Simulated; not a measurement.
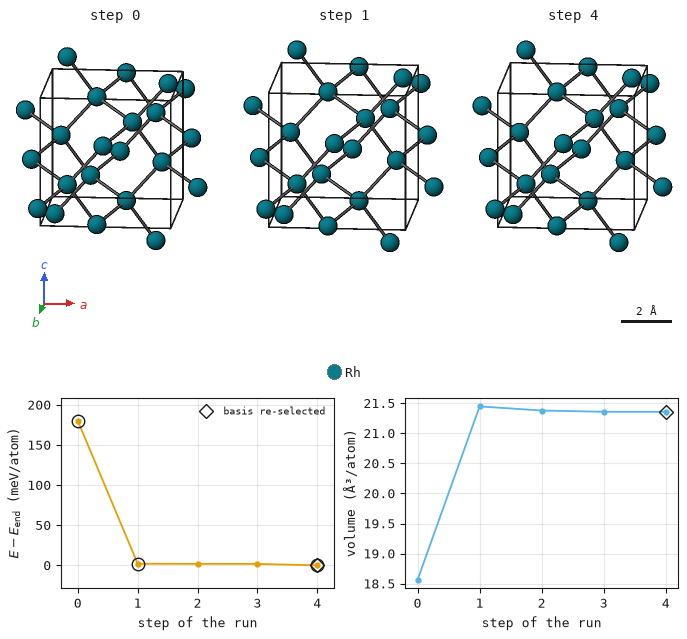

Frames of a relaxation of crystalline Rh (a generated structure, set up in Fd-3m), marked on the history of the run. Style: ball-and-stick. Shown: the conventional cell (4 times the calculation's cell), from a free direction. Lengths and directions refer to the drawn axes.

Phase: diamond.

All numbers below come from DFT, revPBE, plane waves (420 eV) with PAW, scalar-relativistic.

The input:
```yaml
crystal:
  lattice:
    - [0.0, 2.647863974, 2.647863974]
    - [2.647863974, 0.0, 2.647863974]
    - [2.647863974, 2.647863974, 0.0]
  atoms:
    - { symbol: Rh, position: [0.125, 0.125, 0.125] }
    - { symbol: Rh, position: [0.875, 0.875, 0.875] }
hamiltonian:
  xc: revpbe
  pseudopotentials:
    kind: paw
    paw:
      Rh: "pseudopotentials/Rh.paw"
basis:
  ecutwfc: 420
  fft_grid_basis: typed
kpoints:
  mp_grid: { grid: [10, 10, 10], shift: [0, 0, 0] }
magnetization:
  spin_polarized: false
scf:
  occupations: { method: fermi_dirac, width: 0.1 }
relax:
  max_steps: 60
  f_tol: 0.01
  cell: {}
output:
  write_density: true
  write_potential: true
  elf: true
  volumetric_format: npy
```

Launched with:
```bash
dft run input.yaml --threads 2 --pin off --max-ram 5120MiB --backend cpu --events-out ev --progress --plain --runs-dir out
```

Describe the path.

Over 3 accepted moves (4 points after the start) the energy falls by 180 meV per atom. All forces vanish by symmetry, so only the cell relaxes. The pressure goes from 23.72 to 0.04 GPa. The SCF was repeated once at an unchanged geometry on a basis and grid sized afresh for the cell, which shifted the energy by 1.8 meV per atom at most. The atoms keep their places relative to the cell (all moves are under 0.005 Å). Cell: a = b = c 5.296 → 5.549 Å (+4.8 %). Volume +15.0 %. Near-neighbour distances that change, for instance: Rh1–Rh2 2.293 → 2.403 Å. The space group stays Fd-3m (No. 227). The run took 4.3 s on 2 threads of Arm Neoverse V2, on a shared host, peak memory 0.35 GiB. Energy changes below include the shifts from bases selected anew. From step 0 to 1: volume +15.5 %, energy −178 meV per atom. From step 1 to 4: volume −0.4 %, energy −2.0 meV per atom.

```json
{"step": "0", "E − E(0), meV/atom": "0.00", "pressure, GPa": "23.72", "volume, Å³/atom": "18.565", "note": ""}
{"step": "1", "E − E(0), meV/atom": "-178.02", "pressure, GPa": "-0.50", "volume, Å³/atom": "21.447", "note": ""}
{"step": "2", "E − E(0), meV/atom": "-178.20", "pressure, GPa": "-0.12", "volume, Å³/atom": "21.379", "note": ""}
{"step": "3", "E − E(0), meV/atom": "-178.22", "pressure, GPa": "0.00", "volume, Å³/atom": "21.358", "note": ""}
{"step": "4", "E − E(0), meV/atom": "-180.04", "pressure, GPa": "0.04", "volume, Å³/atom": "21.358", "note": "same geometry, new basis"}
```
